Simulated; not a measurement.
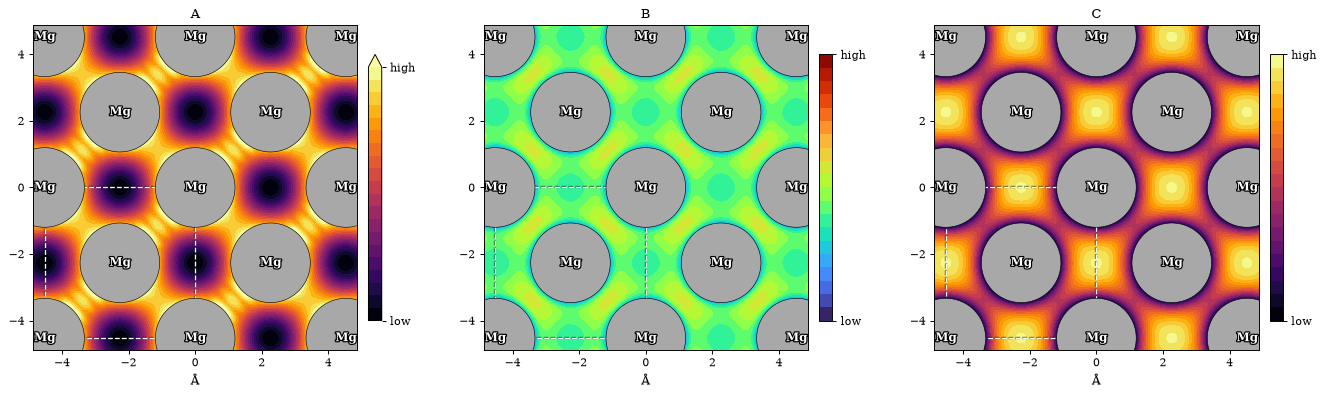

Mg: 3 fields on the (010) plane of the conventional cell, with unlabelled colour scales. Grey discs cover the atomic cores.

Space group Fm-3m; set up as Mg, fcc; a generated structure, not necessarily the stable one; a base cell at its own volume.

These are results of DFT, PBE, plane waves (420 eV) with PAW, scalar-relativistic, not measurements.

Question: Which field does each panel show? The fields are: electron localisation function, electrostatic potential energy of an electron and valence pseudo-density.

Answer: Panel A: valence pseudo-density. Panel B: electron localisation function. Panel C: electrostatic potential energy of an electron (low next to the atoms, rising into the space between them). From the grid: Mg–Mg (3.20 Å): ρ is about 0.1 e/Å³ halfway; the ELF reaches about 0.55 near the midpoint.

The PBE equation of state behind this took 2.8 s of wall time on one thread of Intel Xeon Platinum 8259CL (Skylake/Cascade Lake). The host was shared with other jobs. The program was a development build.
